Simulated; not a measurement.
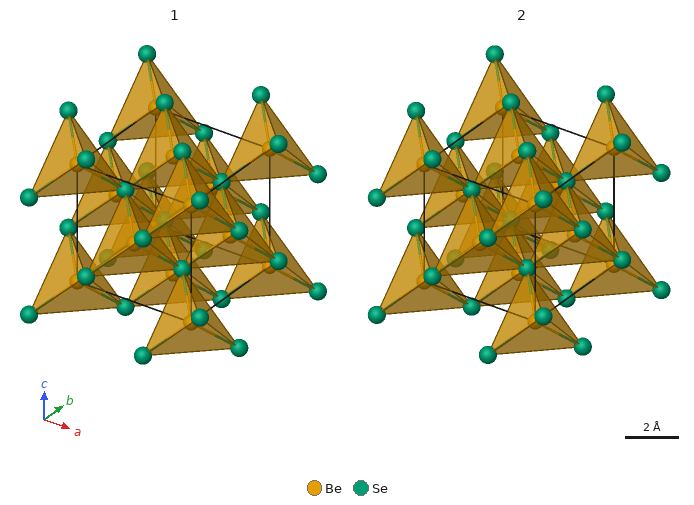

Two geometries of crystalline BeSe (built on the zincblende type) at its r2SCAN-relaxed geometry: one is the relaxed structure, the other was perturbed away from it. Style: polyhedral. Shown: the conventional cell (4 times the calculation's cell), from a free direction. Lengths and directions refer to the drawn axes.

These are results of an electronic-structure code, DFT, r2SCAN, plane waves, PAW, not measurements. (plane-wave cutoff 500 eV; k-point mesh 8 × 8 × 8; occupations fixed; no spin polarisation)

Q: Which one is perturbed?

A: Structure 1 is the perturbed one. The cell is strained by +2.5 % along a and none across it (volume +2.5 %). The atoms were relaxed with r2SCAN under that strain, and this is a single point on that geometry. Among the bonded contacts that change: Be–Se 2.235 → 2.254 Å. The space group (tolerance 0.01 Å) goes from F-43m (No. 216) to I-4m2 (No. 119). Energy change: +4.4 meV per atom. Pressure: 0.0 GPa before, −1.9 GPa after. The principal stresses (compression positive) are −3.3 GPa along a and −1.2 GPa across it. All forces vanish by symmetry.

Of two timed runs behind this (r2SCAN single point; inputs of 2 atoms), the shorter needed 0.74 s of wall time and the longer 1.3 s, on 2 threads (processor not recorded). The program was a development build.
